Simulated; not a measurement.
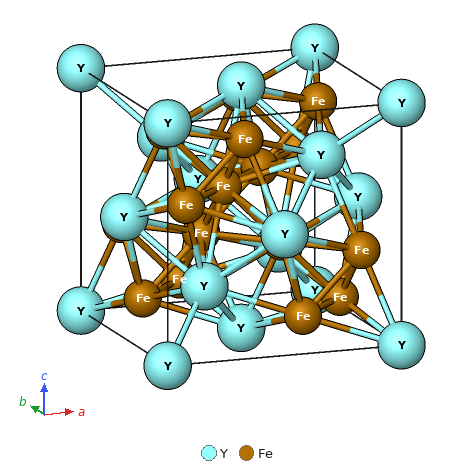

This ball-and-stick model is shown slightly off an axis. The frame is the conventional unit cell; atoms at its boundary are shown with their periodic copies. Cell: a = 7.35 Å, b = 7.35 Å, c = 7.35 Å, α = 90.00°, β = 90.00°, γ = 90.00°.

Shown is a generated cell, made by putting these elements into a known structure type (the compound may or may not exist in this form), as it stood before any relaxation. The program was used for an electronic-structure calculation on it.

### Describe the arrangement of the atoms.

The compound is YFe2. It is face-centred cubic, space group Fd-3m (No. 227). Prototype: cubic Laves phase (C15, MgCu₂ type). Counting shared atoms by their share gives 8 Y, 16 Fe, or 24 atoms. Y is coordinated by twelve Fe and four Y (about 3.0 Å to Fe, 3.2 Å to Y). The coordination shell of Fe holds six Y and six Fe (about 3.0 Å to Y, 2.6 Å to Fe). The bonds build a three-dimensional framework.

All computed values are from DFT, PAW plane waves, LDA+U, spin-orbit. Settings: an energy cutoff of 420 eV, k-points about 0.37 Å⁻¹ apart, cold smearing of 0.021 eV, U_eff = 5.51 eV on Fe d, no moments seeded, so the run stays non-magnetic, spinor wavefunctions.

### Is it conducting or gapped at this level?

A metal: bands cross the Fermi level.

### List the Bader charges.

Y +1.34 e; Fe -0.67 e.

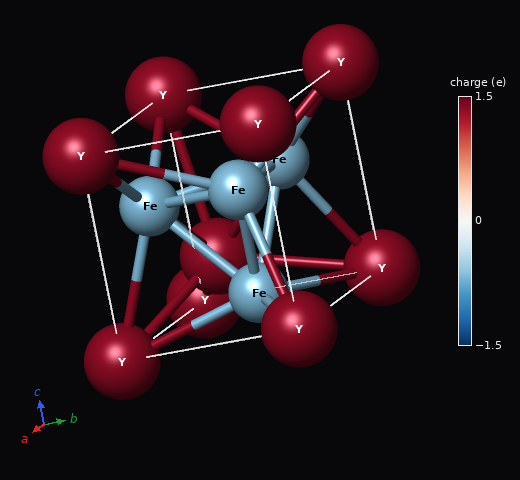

The atoms coloured by those charges. The run's cell of 6 atoms is drawn, so axes and origin can differ from the first picture.

### Is the structure in equilibrium?

No. The largest force is 0.01 eV/Å. The pressure is -4.9 GPa, so the cell would contract.

The run behind this (6 atoms in its input) needed 9.7 min (wall time) on 2 threads (processor not recorded). The program was a development build.
